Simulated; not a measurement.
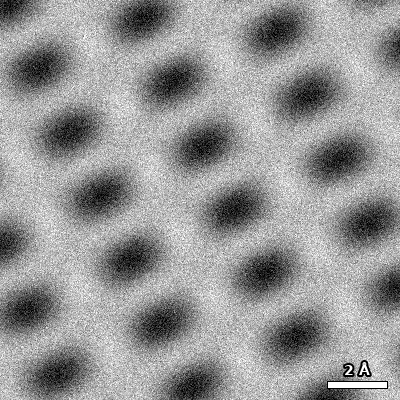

Phase-contrast TEM-like image of Sb (Fd-3m, No. 227) along [211]. Simulated in the weak-phase-object approximation with neutral-atom potentials: 200 kV, Cs = 0.50 mm, defocus −425 Å (negative is underfocus), defocus spread 30 Å, aperture 0.51 1/Å. Shot noise was added. Structure used: a calculation's starting geometry; the starting structure was generated, so it need not be a known form of this composition.

> What point resolution do these settings give, and which lattice spacings pass?

About 2.0 Å (0.66 |Cs|^(1/4) λ^(3/4) with λ = 0.0251 Å). The spacings that carry visible contrast are {111} at 4.04 Å, {220} at 2.47 Å, {311} at 2.11 Å. Columns 1.01 Å apart are closer than that and merge.

> Do the atom columns appear dark or bright, and why?

Dark. With positive Cs and underfocus sin χ is negative over the pass band, so the strongest columns (Sb) come out darker than the background.

Run time: the run behind this (2 atoms in its input) took 8.4 s of wall time on one thread of Intel Xeon Platinum 8259CL (Skylake/Cascade Lake). The host was shared, so the time is rough. The program was a development build.
